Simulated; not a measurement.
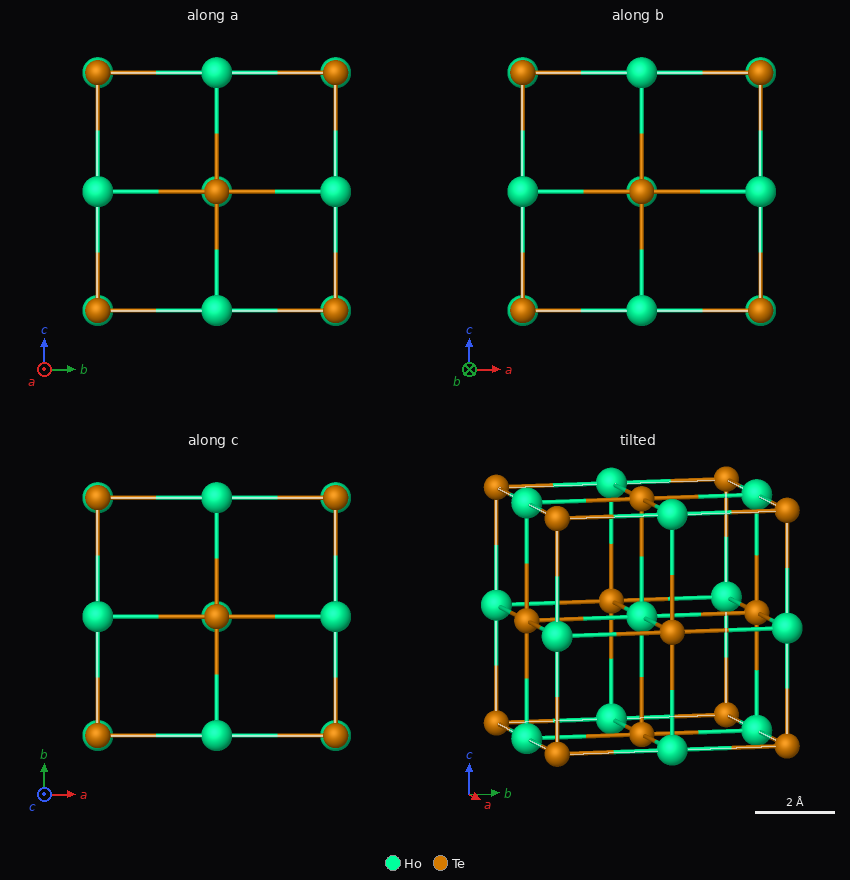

An orthographic ball-and-stick view of the structure, along the a axis, along the b axis, along the c axis and slightly off an axis. Lines trace the edges of the conventional unit cell.

Lattice parameters: a = 6.072 Å, b = 6.072 Å, c = 6.072 Å, α = 90.00°, β = 90.00°, γ = 90.00°. Put a along x and b in the xy plane.

> Set out the cell and atoms as a POSCAR file.

```
Ho Te
1.0
     6.072    0.000    0.000
     0.000    6.072    0.000
     0.000    0.000    6.072
Ho Te
4 4
Direct
  0.5000 0.0000 0.0000
  0.5000 0.5000 0.5000
  0.0000 0.0000 0.5000
  0.0000 0.5000 0.0000
  0.0000 0.0000 0.0000
  0.0000 0.5000 0.5000
  0.5000 0.0000 0.5000
  0.5000 0.5000 0.0000
```

Its origin is a structure type known for this compound. Earlier steps of the study may have refined or changed the cell and positions. The program was used for an electronic-structure calculation on it.

At this level of theory the cell isn't at rest (compressed, at 7 GPa), so its distances can differ from those at equilibrium, the more so the softer the solid.

Time and hardware: the PBEsol+U single point behind this (2 atoms in its input) took 8.2 s of wall time on 4 threads of Intel Xeon at 2.5 GHz (Skylake/Cascade Lake), with a peak memory of 0.51 GiB. The host was shared with other jobs. The program was a development build.
